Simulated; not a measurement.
System: Rh, space group P6_3/mmc (No. 194).

The given structure:
```yaml
crystal:
  lattice:
    - [2.71060, 0.00000, 0.00000]
    - [-1.35530, 2.34745, 0.00000]
    - [0.00000, 0.00000, 8.84622]
  atoms:
    - { symbol: Rh, position: [0.00000, 0.00000, 0.00000] }
    - { symbol: Rh, position: [0.00000, 0.00000, 0.50000] }
    - { symbol: Rh, position: [0.33333, 0.66667, 0.25000] }
    - { symbol: Rh, position: [0.66667, 0.33333, 0.75000] }
```

One of the inputs:
```
crystal:
  lattice:
    - [2.6739701499, 0.0, 0.0]
    - [-1.3369850749, 2.3157260788, 0.0]
    - [0.0, 0.0, 8.7266606708]
  atoms:
    - { symbol: Rh, position: [1.0, 1.0, 0.0], spin: 1.0 }
    - { symbol: Rh, position: [1.0, 1.0, 0.5], spin: 1.0 }
    - { symbol: Rh, position: [0.3333333333, 0.6666666667, 0.25], spin: 1.0 }
    - { symbol: Rh, position: [0.6666666667, 0.3333333333, 0.75], spin: 1.0 }
hamiltonian:
  xc: pbe
  pseudopotentials:
    kind: paw
    paw:
      Rh: "pseudopotentials/Rh.paw"
basis:
  ecutwfc: 420
  fft_grid_basis: typed
kpoints:
  mp_grid: { grid: [18, 18, 5], shift: [0, 0, 0] }
magnetization:
  spin_polarized: true
scf:
  occupations: { method: fermi_dirac, width: 0.05 }
output:
  stress: true
```

Computed with an electronic-structure code: plane-wave DFT, scalar-relativistic PAW made under PBE with cores redone for the functional, no dispersion; the given relaxed cell is scaled uniformly, energy at zero smearing counts from the unscaled cell, pressure at the given Fermi-Dirac smearing is positive in compression. Level: PBE, spin-polarised. The state reached is without moments.

- wave cutoff: 420 eV
- smearing width: 0.05 eV
- k mesh: 18×18×5

V(given) is 14.07 Å³/atom.

Predict the energy change per atom and pressure against V/V(given). The V/V(given) takes the values 0.88, 0.92, 0.96, 1.00, 1.04, 1.08, 1.12.

A third-order Birch–Murnaghan fit gives V0 = 14.07 Å³/atom, B0 = 256 GPa and B′ = 5.2. The energy change per atom is 209 meV at V/V(given) 0.88 and 129 meV at 1.12; the lowest computed point is at V/V(given) 1.00 (0 meV), in a single well. The pressure falls from 45.40 GPa at V/V(given) 0.88 to −21.52 GPa at 1.12, and changes sign near 1.00.

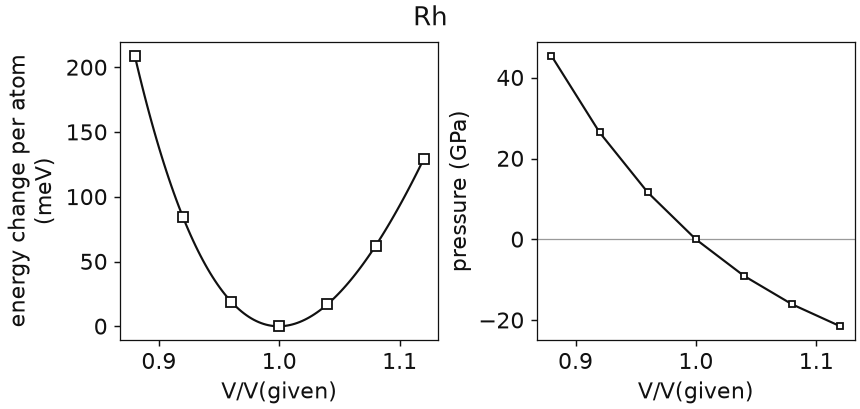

Run times: 7 timed runs behind this (PBE equation of state; inputs of 4 atoms) needed 13 to 25 s of wall time each (median 16 s), on 2 threads of Arm Neoverse V2. Launch command: `dft run input.yaml --threads 2 --pin off --max-ram 6144MiB --backend cpu --events-out ev --progress --plain --runs-dir out`. The hosts were shared with other jobs. The program was a development build.
